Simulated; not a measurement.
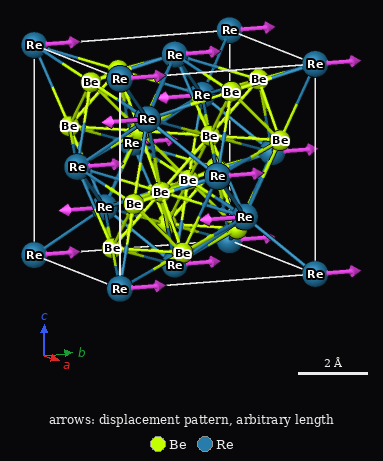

The lowest optical mode of a crystal of Be$_{2}$Re (a generated structure), space group Fd-3m (No. 227), at the zone centre. The pink arrows give the relative displacements of the atoms. A ball-and-stick model of the conventional cell (4 times the calculation's cell), seen slightly off an axis. Lengths and directions refer to the drawn axes.

The calculation used DFT PBE, scalar-relativistic, plane waves, PAW. Settings: plane-wave cutoff 420 eV; k-point mesh 10 × 10 × 10; occupations fermi dirac; smearing width 0.15 eV; no spin polarisation.

The frequencies depend somewhat on the k-mesh and the smearing.

**Is the structure stable against all modes at this point?**

Yes: this softest mode has a real frequency, and so have all others here. That speaks for this wave vector alone: the rest of the zone isn't judged here. This is the T₂g mode (triply degenerate; one member of the set is drawn) at 170 cm⁻¹, the lowest optical level, Raman-active by symmetry. The Be atoms stay at rest; atoms of one kind move against one another, with no net shift of their sublattice.

The PBE phonon run behind this took 99 s (wall time) on one thread of Arm Neoverse V2, with a peak memory of 1.4 GiB. The command was `dft run input.yaml --threads 1 --pin off --max-ram 2048MiB --backend cpu --events-out ev --progress --plain --runs-dir out`. The host was shared, and the program was a development build.
